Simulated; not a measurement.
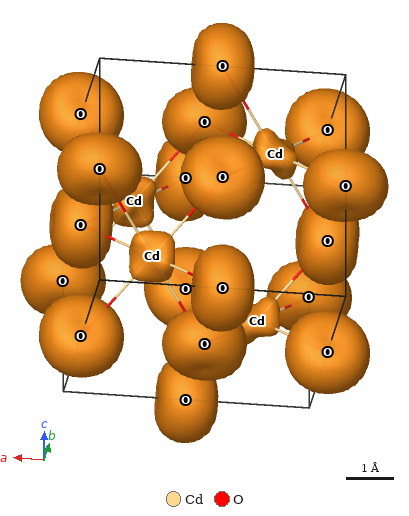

Cd2O3. Isosurface of the spin density (up minus down) at +0.05 e/Å³ (orange), seen at an oblique angle. Sticks mark near contacts.

Space group Pn-3m; a structure generated by program, which may or may not match a known phase; spin-polarised.

Method: DFT PBE, scalar-relativistic, plane waves, PAW.

In a PAW calculation such maps are meaningful between the atoms, not at the nuclei.

### Which atoms carry the moments, and with what signs?

The largest spin moments sit on O: +0.6 μB (×6) in one cell of 10 atoms, with smaller moments on other sites: Cd (up to +0.06 μB): parallel main moments (a ferromagnetic arrangement) in this solution. The cell of the calculation (10 atoms) carries 4.0 μB of net spin moment.

The PBE cell relaxation behind this (10 atoms in its input) took 4.6 min of wall time on one thread of Intel Xeon at 2.5 GHz (Skylake/Cascade Lake), with a peak memory of 0.79 GiB. The host was shared, and the program was a development build.
